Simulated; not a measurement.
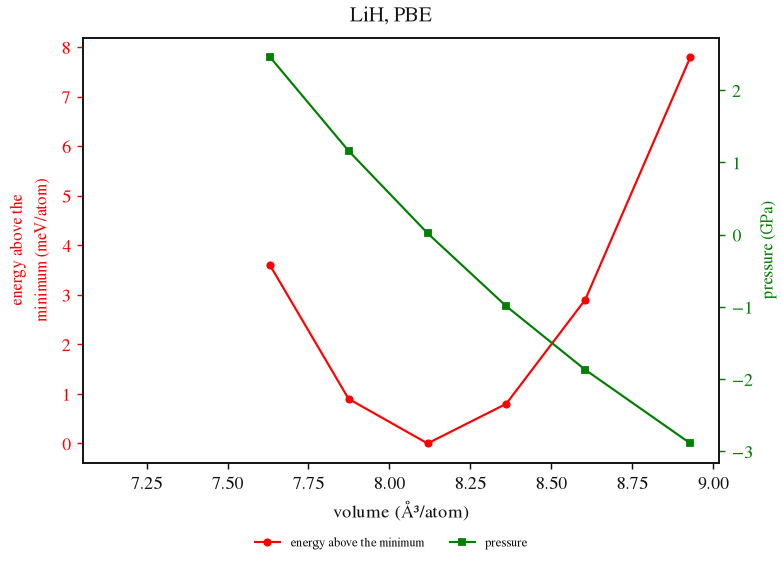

Plotted: energy above the minimum and pressure against volume for LiH, space group R-3m (No. 166) (cell built by us, not taken from a database).

Cell as given: a = 9.657 Å, b = 9.657 Å, c = 9.657 Å, α = 16.71°, β = 16.71°, γ = 16.71°; 8 atoms.

Computed with an electronic-structure code: third-order Birch-Murnaghan fit to density functional energies at scaled volumes of the given relaxed cell, shape and atoms relaxed at each volume (as far as symmetry leaves them free); energies count from the fitted minimum; plane waves with PAW datasets, Γ-centred k mesh. Level: PBE, no spin polarisation.

| setting | value |
| --- | --- |
| wave cutoff | 420 eV |
| k mesh | 12×12×12 |
| occupations | Gaussian |
| smearing width | 0.02 eV |

The points at volume 7.144 Å³/atom and 7.387 Å³/atom are left out of the plot. What values does the calculation give there?

```csv
volume (Å³/atom),energy above the minimum (meV/atom),pressure (GPa)
7.144,15.7,5.64
7.387,8.4,3.94
```

Wall-clock times with 8 atoms in the input, where recorded: PBE cell relaxation, 4.1 s; PBE fixed-volume relaxation (7 runs), 4.3 to 6.6 s each. They ran on 4 threads of Arm Neoverse V2. Each time covers all that its run computed. The hosts were shared with other jobs. The program was a development build.
